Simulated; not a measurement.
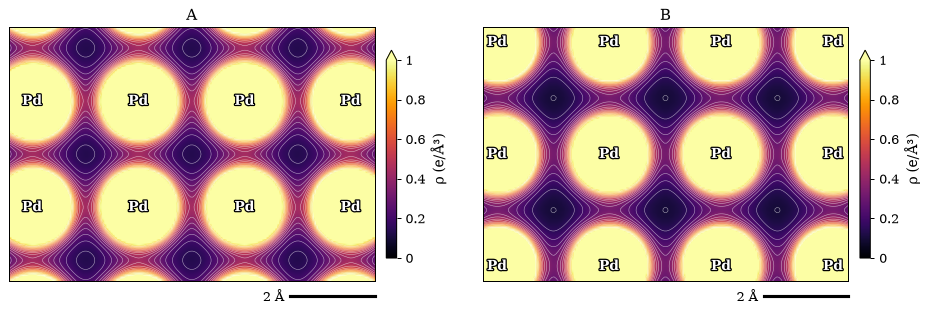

Pd. The valence pseudo-density of two cells that differ in size, on the (100) plane of each (indices in the axes of the calculation cell), at one length scale and on one colour scale; one has 16.0 and the other 18.7 Å³ an atom.

Level of theory: DFT, r2SCAN, plane waves (500 eV) with PAW, scalar-relativistic.

In a PAW calculation such maps are meaningful between the atoms, not at the nuclei.

The larger cell:

```
Pd
1.0
     2.65589    0.00000    0.00000
     0.00000    2.65589    0.00000
     0.00000    0.00000    2.65589
Pd
1
Cartesian
  0.0000 0.0000 0.0000
```

The smaller cell: a = 2.518 Å, b = 2.518 Å, c = 2.518 Å, α = 90.00°, β = 90.00°, γ = 90.00°.

> Which is the denser cell? Describe the effect of the change.

Panel A is the smaller cell, by 15 % in volume. From the larger cell to the smaller, the shortest Pd–Pd contact goes from 2.66 to 2.52 Å, and the density at its midpoint from 0.33 to 0.44 e/Å³; the pressure goes from −8 to 14 GPa.

Timing: of two timed runs behind this (r2SCAN equation of state), the shorter needed 5.8 s of wall time and the longer 8.6 s, on one thread of Intel Xeon Platinum 8259CL (Skylake/Cascade Lake). The hosts were shared, and the program was a development build.
